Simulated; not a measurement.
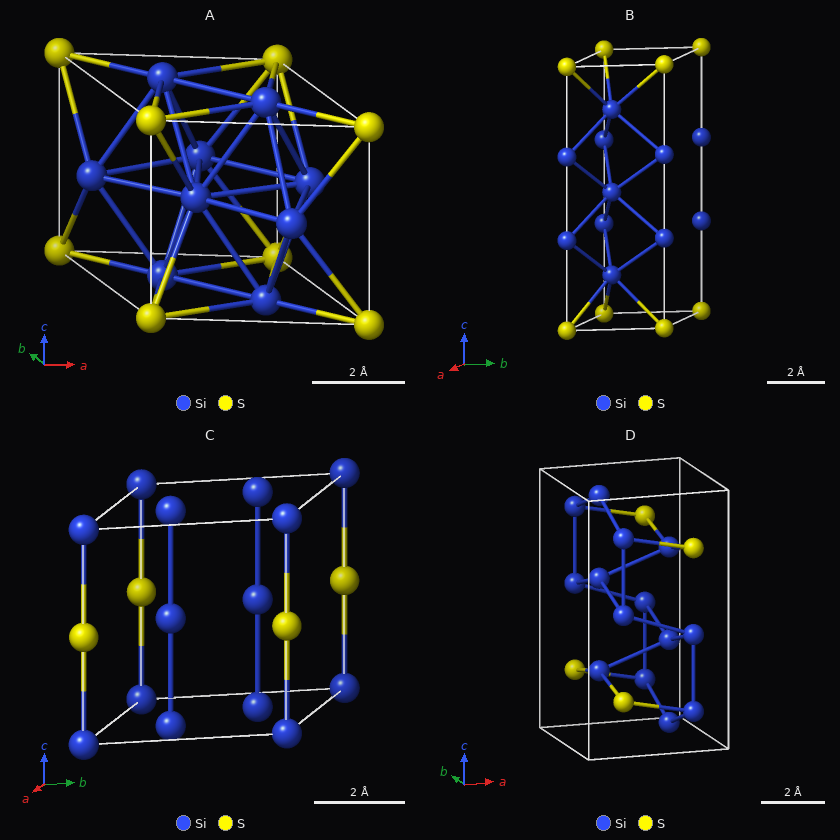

Four structures of Si$_{5}$S, each relaxed to rest (conventional cells in solid outline, small ones repeated, each panel with its own scale). Method: DFT PBE, scalar-relativistic, plane waves, PAW, without spin polarisation.

Question: Give the type and space group of each panel.

Answer: A: 6 atoms a cell on a primitive hexagonal lattice, P-62m; B: 6 atoms a cell on a primitive hexagonal lattice, P-6m2; C: 6 atoms a cell on a primitive hexagonal lattice, P6/mmm; D: 12 atoms a cell on a primitive orthorhombic lattice, Pmma.

Question: Rank them by energy, lowest first.

Answer: D, then C (+85 meV/atom), B (+125 meV/atom) and A (+305 meV/atom), energies at zero smearing.

Question: Collect the results in a table.

Answer:
| panel | structure | E − E(lowest) (meV/atom) | volume (Å³/atom) | gap (eV) |
| --- | --- | --- | --- | --- |
| D | Pmma | 0 | 15.8 | metal |
| C | P6/mmm | 85 | 15.3 | metal |
| B | P-6m2 | 125 | 16.5 | metal |
| A | P-62m | 305 | 15.0 | metal |

Some of these may be structure types tried for this composition rather than known phases, and the most stable form need not be among them. Gaps are taken on the k-mesh, the band path or extra points of each run.

Run times: 4 timed runs behind this (PBE cell relaxation; inputs of 6 to 12 atoms) needed 25 s to 3.6 min of wall time each, on one thread of Intel Xeon 6975P-C (Granite Rapids). Launch command: `dft run input.yaml --threads 1 --pin off --max-ram 2560MiB --backend cpu --events-out ev --progress --plain --runs-dir out`. The hosts were shared, so the times are rough. The program was a development build.
